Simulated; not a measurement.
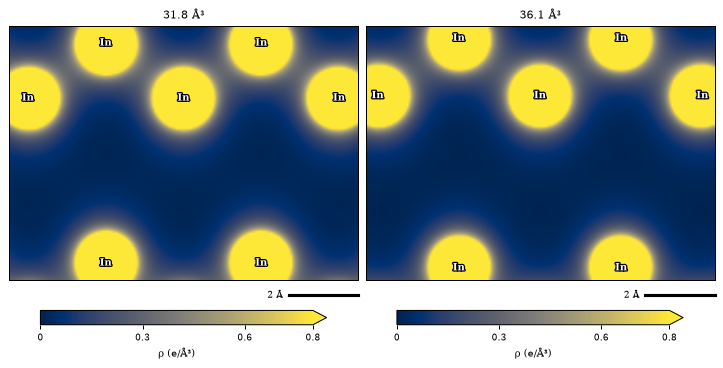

In. The valence charge density (pseudo) of cells scaled evenly to different volumes (given per atom above each panel), on the (11̄0) plane of each (indices in the axes of the cell below), at one length scale and on one colour scale.

A generated structure, not necessarily the stable one.

Method: DFT, r2SCAN, plane waves (500 eV) with PAW, scalar-relativistic.

The largest cell:

```
In
1.0
     0.00000    3.30609    3.30609
     3.30609    0.00000    3.30609
     3.30609    3.30609    0.00000
In
2
Direct
  0.12500 0.12500 0.12500
  0.87500 0.87500 0.87500
```

| volume (Å³/atom) | In–In contact in the plane (Å) | ρ at its midpoint (e/Å³) | 
| --- | --- | --- |
| 31.80 | 2.744 | 0.318 | 
| 34.69 | 2.824 | ? | 
| 36.14 | 2.863 | 0.268 | 

What values belong in the row with question marks?

Over the known rows ln ρ falls by 1.44 per Å of In–In distance (the line through the two), which gives 0.283 e/Å³ at 2.824 Å; the calculation gives 0.284 e/Å³.

Timing: 3 timed runs behind this (inputs of 2 atoms) took 13 to 27 s of wall time each, on one thread of Intel Xeon Platinum 8259CL (Skylake/Cascade Lake). The hosts were shared, so the times are rough. The program was a development build.
